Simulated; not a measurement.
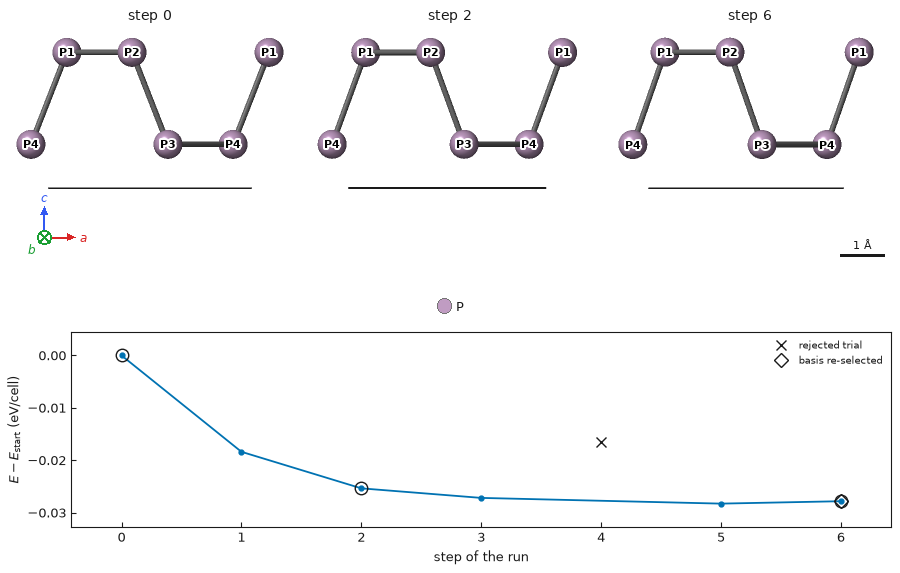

Frames of a relaxation of a slab of composition P, marked on the history of the run. A ball-and-stick model of the 1 × 2 repeat of the cell, outlined in the plane, without the vacuum, seen along the b axis.

Method: DFT, PBEsol, plane waves, PAW. Set-up: plane-wave cutoff 420 eV; k-point mesh 6 × 8 × 1; occupations fermi dirac; smearing width 0.02 eV; no spin polarisation; cell and atoms relaxed; force threshold 0.005 eV/Å.

Q: What happens along the run?

A: Over 4 accepted moves (6 points after the start) the energy falls by 27.8 meV per cell of the calculation. Largest force component: 0.14 eV/Å at the start, 0.0023 eV/Å at the end. The line search rejected the trial step at point 4 of the run, counted from 0. At 1 point the geometry stayed and the basis and grid were re-selected for the new cell (energy shift of 0.5 meV per cell of the calculation at most each time). The largest moves relative to the cell and the layer's centre, 0.027 Å, are those of P1, P2, P3 and P4. P2 goes at 82° to the normal (+c side). In the plane the drawn cell goes a 4.627 → 4.445 Å (−3.9 %), b 6.608 → 6.567 Å (−0.6 %). Some distances before and after: P1–P4 2.261 → 2.238 Å, P1–P2 2.225 → 2.214 Å. The run took 12 s on 4 threads of Arm Neoverse V2, with other jobs on the host, peak memory 0.64 GiB. Energy changes below include the shifts from bases selected anew. From step 0 to 2: P atoms move most (0.02 Å), energy −25.3 meV per cell of the calculation. From step 2 to 6: energy −2.5 meV per cell of the calculation.

```csv
step,"E − E(0), meV/atom","largest force component, eV/Å",note
0,0.00,0.1390,
1,-4.59,0.0871,
2,-6.34,0.0431,
3,-6.79,0.0398,
4,-4.15,0.0658,rejected
5,-7.07,0.0022,
6,-6.95,0.0023,"same geometry, new basis"
```
